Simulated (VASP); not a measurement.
**TiO: geometry relaxation (part 5 of 5)**

The same run, continued: TiO (10 atoms in the cell); Kohn-Sham DFT of a periodic cell, LDA, VASP PAW LDA potentials, recommended (VASP 6.6.1); cutoff 600 eV, 8×8×8 k-mesh, methfessel-paxton of 0.2 eV. The structure was built on a prototype by a generator; it need not be a known phase. The run did not end well.

Geometry of the input (Å; fractional positions):
```
4.6700  -2.0710  0.0000
4.6700  2.0710  0.0000
-1.7636  0.0000  5.5831
Ti -0.0000  -0.0000  0.5000
Ti 0.3360  0.3360  0.1640
Ti 0.6640  0.6640  0.8360
Ti 0.3400  0.3400  0.6666
Ti 0.6600  0.6600  0.3334
O  0.1810  0.1810  0.3240
O  0.8190  0.8190  0.6760
O  0.1650  0.1650  0.8190
O  0.8350  0.8350  0.1810
O  0.5000  0.5000  0.0000
```

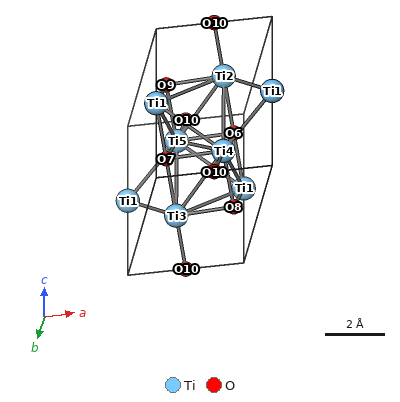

The geometry at step 3 of the log (ball-and-stick view of the reduced cell, seen at an oblique angle; atoms are numbered from 1 in the order of the input).

Parts of OUTCAR, continued
```
 k-point     3 :       0.2500    0.0000    0.0000
  band No.  band energies     occupation
      1     -46.9876      2.00000
      2     -46.9219      2.00000
      3     -46.8149      2.00000
      4     -46.8037      2.00000
      5     -46.3631      2.00000
      6     -24.2021      2.00000
      7     -24.0308      2.00000
      8     -23.9934      2.00000
      9     -23.8928      2.00000
     10     -23.8197      2.00000
     11     -23.6915      2.00000
     12     -23.6415      2.00000
     13     -23.5593      2.00000
     14     -23.5276      2.00000
     15     -23.4194      2.00000
     16     -23.3216      2.00000
     17     -23.2370      2.00000
     18     -23.1611      2.00000
     19     -23.1091      2.00000
     20     -22.5954      2.00000
     21     -10.8721      2.00000
     22     -10.2386      2.00000
     23     -10.0922      2.00000
     24     -10.0602      2.00000
     25      -9.5872      2.00000
     26       1.5911      2.00000
     27       1.6933      2.00000
     28       2.1957      2.00000
     29       2.2436      2.00000
     30       2.7840      2.00000
     31       2.8786      2.00000
     32       3.0094      2.00000
     33       3.1235      2.00000
     34       3.3916      2.00000
     35       3.5256      2.00000
     36       3.6247      2.00000
     37       4.3794      2.00000
     38       4.5203      2.00000
     39       4.8781      2.00000
     40       5.0644      2.00000
     41       7.7293      2.00000
     42       8.4061      2.00000
     43       9.0386      2.00000
     44       9.2870      2.00002
     45       9.6168      2.03376
     46      10.0835      0.16487
     47      10.6514     -0.00001
     48      10.9952     -0.00000
     49      11.0587     -0.00000
     50      11.3313     -0.00000
     51      11.4724     -0.00000
     52      11.9242     -0.00000
     53      12.0439     -0.00000
     54      12.1398     -0.00000

 k-point     4 :       0.3750    0.0000    0.0000
  band No.  band energies     occupation
      1     -46.9710      2.00000
      2     -46.9316      2.00000
      3     -46.8187      2.00000
      4     -46.8027      2.00000
      5     -46.3660      2.00000
      6     -24.2279      2.00000
      7     -24.0600      2.00000
      8     -24.0195      2.00000
      9     -23.9455      2.00000
     10     -23.8107      2.00000
     11     -23.7362      2.00000
     12     -23.6272      2.00000
     13     -23.5473      2.00000
     14     -23.5220      2.00000
     15     -23.3557      2.00000
     16     -23.2771      2.00000
     17     -23.2657      2.00000
     18     -23.1768      2.00000
     19     -23.1206      2.00000
     20     -22.5886      2.00000
     21     -10.5596      2.00000
     22     -10.1580      2.00000
     23     -10.0021      2.00000
     24      -9.9481      2.00000
     25      -9.5251      2.00000
     26       1.2324      2.00000
     27       1.3649      2.00000
     28       1.9448      2.00000
     29       2.0460      2.00000
     30       2.6239      2.00000
     31       2.7119      2.00000
     32       2.7665      2.00000
     33       2.9991      2.00000
     34       3.2115      2.00000
     35       3.2605      2.00000
     36       3.4482      2.00000
     37       4.0631      2.00000
     38       4.3630      2.00000
     39       4.6792      2.00000
     40       5.1897      2.00000
     41       8.2553      2.00000
     42       8.8008      2.00000
     43       8.9879      2.00000
     44       9.3502      2.00012
     45       9.8274      1.90949
     46      10.2393     -0.06539
     47      10.7581     -0.00000
     48      11.1425     -0.00000
     49      11.4508     -0.00000
     50      11.5239     -0.00000
     51      11.6958     -0.00000
     52      11.9295     -0.00000
     53      12.0294     -0.00000
     54      12.0979     -0.00000

 k-point     5 :       0.5000    0.0000    0.0000
  band No.  band energies     occupation
      1     -46.9600      2.00000
      2     -46.9396      2.00000
      3     -46.8205      2.00000
      4     -46.8021      2.00000
      5     -46.3672      2.00000
      6     -24.2410      2.00000
      7     -24.0695      2.00000
      8     -24.0316      2.00000
      9     -23.9552      2.00000
     10     -23.7882      2.00000
     11     -23.7744      2.00000
     12     -23.6194      2.00000
     13     -23.5535      2.00000
     14     -23.5202      2.00000
     15     -23.3245      2.00000
     16     -23.3007      2.00000
     17     -23.2227      2.00000
     18     -23.2075      2.00000
     19     -23.1201      2.00000
     20     -22.5844      2.00000
     21     -10.3091      2.00000
     22     -10.2739      2.00000
     23      -9.9494      2.00000
     24      -9.8914      2.00000
     25      -9.4894      2.00000
     26       1.0877      2.00000
     27       1.2424      2.00000
     28       1.8096      2.00000
     29       1.9492      2.00000
     30       2.4500      2.00000
     31       2.6039      2.00000
     32       2.7030      2.00000
     33       3.0299      2.00000
     34       3.1342      2.00000
     35       3.1501      2.00000
     36       3.5943      2.00000
     37       3.7896      2.00000
     38       4.3344      2.00000
     39       4.5728      2.00000
     40       5.2690      2.00000
     41       8.5555      2.00000
     42       8.8756      2.00000
     43       8.9291      2.00000
     44       9.4311      2.00106
     45       9.8095      1.96694
     46      10.7784     -0.00000
     47      10.7932     -0.00000
     48      10.8150     -0.00000
     49      11.7029     -0.00000
     50      11.7506     -0.00000
     51      11.7569     -0.00000
     52      11.8507     -0.00000
     53      12.1091     -0.00000
     54      12.2172     -0.00000

 [... the levels of 18 k-points are left out ...]

 k-point    24 :       0.2500    0.0000    0.1250
  band No.  band energies     occupation
      1     -46.9838      2.00000
      2     -46.9244      2.00000
      3     -46.8211      2.00000
      4     -46.7989      2.00000
      5     -46.3631      2.00000
      6     -24.1835      2.00000
      7     -24.0107      2.00000
      8     -23.9856      2.00000
      9     -23.8921      2.00000
     10     -23.8089      2.00000
     11     -23.7270      2.00000
     12     -23.6545      2.00000
     13     -23.5551      2.00000
     14     -23.5173      2.00000
     15     -23.4284      2.00000
     16     -23.3225      2.00000
     17     -23.2547      2.00000
     18     -23.1750      2.00000
     19     -23.0987      2.00000
     20     -22.5926      2.00000
     21     -10.8160      2.00000
     22     -10.2361      2.00000
     23     -10.1232      2.00000
     24     -10.0328      2.00000
     25      -9.6483      2.00000
     26       1.6731      2.00000
     27       1.7242      2.00000
     28       2.2571      2.00000
     29       2.3279      2.00000
     30       2.8097      2.00000
     31       2.9525      2.00000
     32       3.0142      2.00000
     33       3.1856      2.00000
     34       3.2959      2.00000
     35       3.4400      2.00000
     36       3.5660      2.00000
     37       4.0146      2.00000
     38       4.6091      2.00000
     39       4.7322      2.00000
     40       5.1598      2.00000
     41       7.8287      2.00000
     42       8.5131      2.00000
     43       9.0529      2.00000
     44       9.3172      2.00005
     45       9.6570      2.05186
     46      10.0891      0.14002
     47      10.7259     -0.00000
     48      10.8397     -0.00000
     49      11.0693     -0.00000
     50      11.3789     -0.00000
     51      11.5339     -0.00000
     52      11.7872     -0.00000
     53      11.9287     -0.00000
     54      12.1652     -0.00000

 [... further k-points ...]

------------------------ aborting loop because EDIFF is reached ----------------------------------------

  FORCE on cell =-STRESS in cart. coord.  units (eV):
  Direction    XX          YY          ZZ          XY          YZ          ZX
  --------------------------------------------------------------------------------------
  -------------------------------------------------------------------------------------
  Total       -0.1754168     -0.6819947      0.1579311      0.0000000      0.0000000      0.9427270
  in kB       -2.7576892    -10.7214926      2.4828010      0.0000000      0.0000000     14.8204087
  external PRESSURE =      -3.6654603 kB  Pullay stress =       0.0000000 kB

 VOLUME and BASIS-vectors are now :
 -----------------------------------------------------------------------------
  energy-cutoff  :      600.00
  volume of cell :      101.91
      direct lattice vectors                 reciprocal lattice vectors
     4.577522898 -2.046885751 -0.005260705     0.109269430 -0.244273526  0.034846529
     4.577522898  2.046885751 -0.005260705     0.109269430  0.244273526  0.034846529
    -1.735011043  0.000000000  5.440532362     0.000211315  0.000000000  0.183872932

 POSITION                                       TOTAL-FORCE (eV/Angst)
 -----------------------------------------------------------------------------------
     -0.86751      0.00000      2.72027         0.000000      0.000000     -0.000000
      2.82250      0.00000      0.87311        -0.726584     -0.000000      0.469238
      4.59754      0.00000      4.55690         0.726584     -0.000000     -0.469238
      2.00149      0.00000      3.64980        -0.118201     -0.000000     -0.072181
      5.41855      0.00000      1.78021         0.118201     -0.000000      0.072181
      0.96636      0.00000      1.82858        -0.014227     -0.000000      0.123234
      6.45368      0.00000      3.60143         0.014227     -0.000000     -0.123234
      0.09920      0.00000      4.51027         0.051758     -0.000000      0.067344
      7.32083      0.00000      0.91975        -0.051758     -0.000000     -0.067344
      4.57752      0.00000     -0.00526         0.000000     -0.000000     -0.000000
 -----------------------------------------------------------------------------------
    total drift:                                0.000000     -0.000000      0.000000

  FREE ENERGIE OF THE ION-ELECTRON SYSTEM (eV)
  ---------------------------------------------------
  free  energy   TOTEN  =       -98.6308941803 eV

  energy  without entropy=      -98.6330258046  energy(sigma->0) =      -98.63160472

--------------------------------------- Ionic step        6  -------------------------------------------

 number of electron      90.0000003 magnetization

 Free energy of the ion-electron system (eV)
  ---------------------------------------------------
  ext. energy  EPLUGINS =         0.00000000
  ---------------------------------------------------
  free energy    TOTEN  =       -98.67945798 eV

  energy without entropy =      -98.68192380  energy(sigma->0) =      -98.68027992

------------------------ aborting loop because hard stop was set ---------------------------------------

  FORCE on cell =-STRESS in cart. coord.  units (eV):
  Direction    XX          YY          ZZ          XY          YZ          ZX
  --------------------------------------------------------------------------------------
  -------------------------------------------------------------------------------------
  Total       -0.7010342      0.1190008     -0.4779278      0.0000000      0.0000000     -0.0905952
  in kB      -11.0279733      1.8720030     -7.5182840      0.0000000      0.0000000     -1.4251534
  external PRESSURE =      -5.5580848 kB  Pullay stress =       0.0000000 kB

 VOLUME and BASIS-vectors are now :
 -----------------------------------------------------------------------------
  energy-cutoff  :      600.00
  volume of cell :      101.85
      direct lattice vectors                 reciprocal lattice vectors
     4.577672339 -2.043430757  0.016346506     0.109103347 -0.244686539  0.034296274
     4.577672339  2.043430757  0.016346506     0.109103347  0.244686539  0.034296274
    -1.709389829  0.000000000  5.437913017    -0.000655935  0.000000000  0.183687887

 POSITION                                       TOTAL-FORCE (eV/Angst)
 -----------------------------------------------------------------------------------
      8.30065      0.00000      2.75165        -0.000000     -0.000000      0.000000
      2.79454      0.00000      0.90864        -0.221262      0.000000      0.150760
      4.65142      0.00000      4.56197         0.221262      0.000000     -0.150760
      2.01930      0.00000      3.66194         0.007853      0.000000      0.216470
      5.42666      0.00000      1.80866        -0.007853      0.000000     -0.216470
      0.95870      0.00000      1.84737         0.087294      0.000000      0.020473
      6.48726      0.00000      3.62323        -0.087294      0.000000     -0.020473
      0.12298      0.00000      4.52648        -0.013290      0.000000     -0.064217
      7.32298      0.00000      0.94413         0.013290      0.000000      0.064217
      2.86828      0.00000      5.45426        -0.000000      0.000000      0.000000
 -----------------------------------------------------------------------------------
    total drift:                                0.000000     -0.000000      0.000000

  FREE ENERGIE OF THE ION-ELECTRON SYSTEM (eV)
  ---------------------------------------------------
  free  energy   TOTEN  =       -98.6794579778 eV

  energy  without entropy=      -98.6819238017  energy(sigma->0) =      -98.68027992
```

CONTCAR
```
TiO
   1.00000000000000
     4.5776723392322243   -2.0434307566819969    0.0163465058552824
     4.5776723392322243    2.0434307566819969    0.0163465058552824
    -1.7093898285870321    0.0000000000000000    5.4379130168734680
  Ti              O
     5     5
Direct
     0.0000000000000000    0.0000000000000000    0.5000000000000000
     0.3388374812517759    0.3388374812517759    0.1611377864631917
     0.6611625187482241    0.6611625187482241    0.8388622135368082
     0.3458841767517917    0.3458841767517917    0.6715222543449503
     0.6541158232482083    0.6541158232482083    0.3284777456550496
     0.1693131426450075    0.1693131426450075    0.3364312555291416
     0.8306868573549926    0.8306868573549926    0.6635687444708585
     0.1680067205408672    0.1680067205408672    0.8293366745357386
     0.8319932794591328    0.8319932794591328    0.1706633254642615
     0.5000000000000000    0.5000000000000000    0.0000000000000000

  0.00000000E+00  0.00000000E+00  0.00000000E+00
  0.00000000E+00  0.00000000E+00  0.00000000E+00
  0.00000000E+00  0.00000000E+00  0.00000000E+00
  0.00000000E+00  0.00000000E+00  0.00000000E+00
  0.00000000E+00  0.00000000E+00  0.00000000E+00
  0.00000000E+00  0.00000000E+00  0.00000000E+00
  0.00000000E+00  0.00000000E+00  0.00000000E+00
  0.00000000E+00  0.00000000E+00  0.00000000E+00
  0.00000000E+00  0.00000000E+00  0.00000000E+00
  0.00000000E+00  0.00000000E+00  0.00000000E+00
```

Trajectory as extended XYZ (Å, eV, eV/Å), 6 frames, from step=0 to step=5
```
10
Lattice="4.6700 -2.0710 0.0000 4.6700 2.0710 0.0000 -1.7636 0.0000 5.5831" Properties=species:S:1:pos:R:3:forces:R:3 step=0 energy=-97.97269
Ti   -0.8818    0.0000    2.7915    0.0000   0.0000   0.0000
Ti    2.8490    0.0000    0.9156    0.8964   0.0000  -0.5331
Ti    4.7274    0.0000    4.6675   -0.8964   0.0000   0.5331
Ti    2.0000    0.0000    3.7217    0.5343   0.0000   0.5260
Ti    5.5764    0.0000    1.8614   -0.5343   0.0000  -0.5260
O     1.1191    0.0000    1.8089   -1.6728   0.0000   1.1447
O     6.4573    0.0000    3.7742    1.6728   0.0000  -1.1447
O     0.0967    0.0000    4.5726    0.3102   0.0000   0.5494
O     7.4797    0.0000    1.0105   -0.3102   0.0000  -0.5494
O     4.6700    0.0000    0.0000    0.0000   0.0000   0.0000
10
Lattice="4.4971 -2.0113 -0.0231 4.4971 2.0113 -0.0231 -1.7259 0.0000 5.3549" Properties=species:S:1:pos:R:3:forces:R:3 step=1 energy=-98.28881
Ti    3.6342   -2.0113    2.6544    0.0000   0.0000   0.0000
Ti    2.7808    0.0000    0.8379   -0.7971   0.0000   0.6543
Ti    4.4876    0.0000    4.4709    0.7971   0.0000  -0.6543
Ti    1.9323    0.0000    3.5780    0.3900   0.0000  -0.2588
Ti    5.3361    0.0000    1.7307   -0.3900   0.0000   0.2588
O     0.9908    0.0000    1.7799   -0.8824   0.0000  -0.0458
O     6.2776    0.0000    3.5288    0.8824   0.0000   0.0458
O     0.0849    0.0000    4.4033   -0.3159   0.0000   0.7358
O     7.1836    0.0000    0.9054    0.3159   0.0000  -0.7358
O     4.4971    0.0000   -0.0231    0.0000   0.0000   0.0000
10
Lattice="4.5586 -2.0325 -0.0149 4.5586 2.0325 -0.0149 -1.7393 0.0000 5.4360" Properties=species:S:1:pos:R:3:forces:R:3 step=2 energy=-98.45833
Ti   -0.8696    0.0000    2.7180    0.0000   0.0000   0.0000
Ti    2.8049    0.0000    0.8656   -0.1091   0.0000   0.1205
Ti    4.5730    0.0000    4.5406    0.1091   0.0000  -0.1205
Ti    1.9562    0.0000    3.6289    0.4875   0.0000   0.1160
Ti    5.4217    0.0000    1.7773   -0.4875   0.0000  -0.1160
O     1.0368    0.0000    1.7900   -1.2483   0.0000   0.4483
O     6.3411    0.0000    3.6163    1.2483   0.0000  -0.4483
O     0.0890    0.0000    4.4633   -0.0603   0.0000   0.7030
O     7.2889    0.0000    0.9429    0.0603   0.0000  -0.7030
O     4.5586    0.0000   -0.0149    0.0000   0.0000   0.0000
10
Lattice="4.5760 -2.0458 -0.0060 4.5760 2.0458 -0.0060 -1.7353 0.0000 5.4402" Properties=species:S:1:pos:R:3:forces:R:3 step=3 energy=-98.62982
Ti    8.2844    0.0000    2.7081    0.0000   0.0000   0.0000
Ti    2.8211    0.0000    0.8725   -0.6876   0.0000   0.4482
Ti    4.5956    0.0000    4.5556    0.6876   0.0000  -0.4482
Ti    1.9979    0.0000    3.6482   -0.0729   0.0000  -0.0556
Ti    5.4188    0.0000    1.7800    0.0729   0.0000   0.0556
O     0.9719    0.0000    1.8256   -0.1104   0.0000   0.1498
O     6.4449    0.0000    3.6026    0.1104   0.0000  -0.1498
O     0.0984    0.0000    4.5066    0.0437   0.0000   0.1140
O     7.3183    0.0000    0.9216   -0.0437   0.0000  -0.1140
O     2.8407    0.0000    5.4342    0.0000   0.0000   0.0000
10
Lattice="4.5775 -2.0469 -0.0053 4.5775 2.0469 -0.0053 -1.7350 0.0000 5.4405" Properties=species:S:1:pos:R:3:forces:R:3 step=4 energy=-98.63089
Ti   -0.8675    0.0000    2.7203    0.0000   0.0000   0.0000
Ti    2.8225    0.0000    0.8731   -0.7266   0.0000   0.4692
Ti    4.5975    0.0000    4.5569    0.7266   0.0000  -0.4692
Ti    2.0015    0.0000    3.6498   -0.1182   0.0000  -0.0722
Ti    5.4185    0.0000    1.7802    0.1182   0.0000   0.0722
O     0.9664    0.0000    1.8286   -0.0142   0.0000   0.1232
O     6.4537    0.0000    3.6014    0.0142   0.0000  -0.1232
O     0.0992    0.0000    4.5103    0.0518   0.0000   0.0673
O     7.3208    0.0000    0.9197   -0.0518   0.0000  -0.0673
O     4.5775    0.0000   -0.0053    0.0000   0.0000   0.0000
10
Lattice="4.5777 -2.0434 0.0163 4.5777 2.0434 0.0163 -1.7094 0.0000 5.4379" Properties=species:S:1:pos:R:3:forces:R:3 step=5 energy=-98.67946
Ti    8.3006    0.0000    2.7517    0.0000   0.0000   0.0000
Ti    2.7945    0.0000    0.9086   -0.2213   0.0000   0.1508
Ti    4.6514    0.0000    4.5620    0.2213   0.0000  -0.1508
Ti    2.0193    0.0000    3.6619    0.0079   0.0000   0.2165
Ti    5.4267    0.0000    1.8087   -0.0079   0.0000  -0.2165
O     0.9587    0.0000    1.8474    0.0873   0.0000   0.0205
O     6.4873    0.0000    3.6232   -0.0873   0.0000  -0.0205
O     0.1230    0.0000    4.5265   -0.0133   0.0000  -0.0642
O     7.3230    0.0000    0.9441    0.0133   0.0000   0.0642
O     2.8683    0.0000    5.4543    0.0000   0.0000   0.0000
```

What the run reported

- outcome: stopped at the time limit
- space group (tolerance 0.01 Å): C2/m (12)
- final volume: 101.85 Å³
- final cell: a = 5.013 Å, b = 5.013 Å, c = 5.700 Å, α = 105.71°, β = 105.71°, γ = 48.11°
- hardware: 8 threads of Intel Xeon @ 2.50GHz (Skylake/Cascade Lake), 128 GiB of memory available, shared host
- wall time: 1.8 h (CPU time 14 h)
- peak memory: 0.83 GiB

What went wrong

The run was cut off by its time limit, so the output is incomplete.
